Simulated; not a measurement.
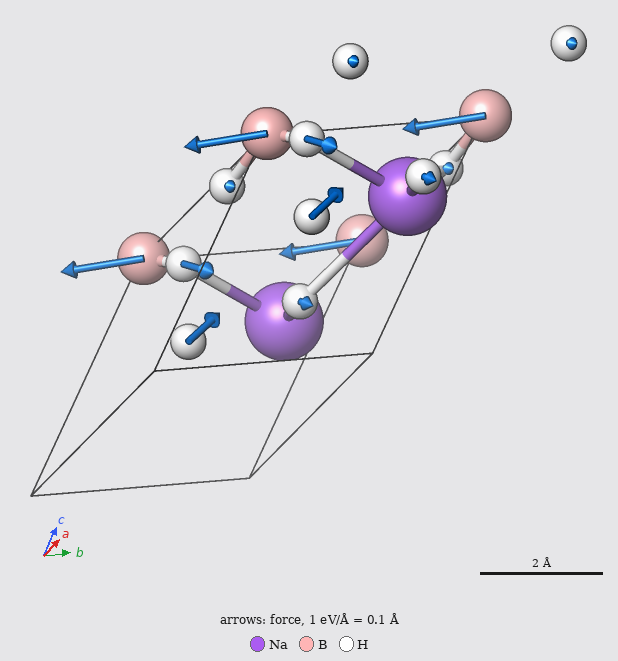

Starting geometry of crystalline NaBH₄ (built on the BPO4-82 type type) with the computed forces as blue arrows. A ball-and-stick model of the cell of the calculation, reduced to other axes, repeated 2 × 1 × 1 with one cell outlined, seen from a free direction. Lengths and directions refer to the drawn axes.

Case: shaken.

Level of theory: DFT, PBEsol, plane waves, PAW.

Input file:
```yaml
crystal:
  lattice:
    - [-2.1575364672, 2.1868503785, 3.0325962092]
    - [2.1487036822, -2.1839921457, 3.024297487]
    - [2.1815219917, 2.2079776701, -3.0305673286]
  atoms:
    - { symbol: Na, position: [0.2675173467, 0.8187065494, 0.5352088102] }
    - { symbol: B, position: [0.005180458, 0.0369073351, -0.0253784147] }
    - { symbol: H, position: [0.3967414063, 0.1549073159, 0.356828562] }
    - { symbol: H, position: [0.8919088795, 0.1004325825, 1.1346709483] }
    - { symbol: H, position: [0.8889631331, 1.1328292481, 0.7986709506] }
    - { symbol: H, position: [-0.0008479513, 0.6912517702, -0.1113397708] }
kpoints:
  mp_grid: { grid: [6, 6, 6] }
hamiltonian:
  xc: pbesol
scf:
  occupations: { method: fermi_dirac, width: 0.05 }
relax:
  f_tol: 0.01
  cell: {}
  max_steps: 120
```

Command:
```bash
dft run input.yaml --threads 2 --pin off --max-ram 2211MiB --backend cpu --events-out ev --progress --plain --runs-dir out
```

Question: Is this structure relaxed? If not, where do the atoms go?

Answer: It isn't relaxed: the largest force vector, on B2, is 14.42 eV/Å. The final displacements follow the starting forces only in part (cosine between the two patterns 0.42). After 13 accepted moves (17 points after the start) the energy has fallen by 573 meV per atom. Largest force component: 13 eV/Å at the start, 0.0099 eV/Å at the end. The pressure goes from 13.99 to 0.00 GPa. The line search rejected the trial steps at points 7, 13 of the run, counted from 0. At 2 points the geometry stayed and the basis and grid were re-selected for the new cell (energy shift of 0.6 meV per atom at most each time). H5 moves most relative to the cell: 0.45 Å roughly along −b. Largest moves by element: H 0.45 Å, Na 0.25 Å, B 0.23 Å. The volume changes by +6.1 %, with a 4.305 → 4.453 Å (+3.4 %), b 4.317 → 4.380 Å (+1.5 %), c 4.330 → 4.456 Å (+2.9 %), α 60.1° → 60.4°, β 60.3° → 59.1°, γ 89.3° → 89.8°. Some distances before and after: Na1–H5 2.393 → 2.893 Å, Na1–H6 2.970 → 2.582 Å, Na1–H4 2.557 → 2.894 Å, Na1–H6 (another image) 2.194 → 2.531 Å. Among the angles between lasting bonds that change: H5–B2–H6 134.5° → 109.8°, H4–Na1–H5 106.9° → 86.7°, H3–Na1–H5 101.4° → 86.4°. The space group stays P1 (No. 1).

Time and hardware: the PBEsol relaxation behind this (6 atoms in its input) took 95 s on 2 threads of Intel Xeon at 2.5 GHz (Skylake/Cascade Lake), with a peak memory of 0.51 GiB. The host was shared, and the program was a development build.
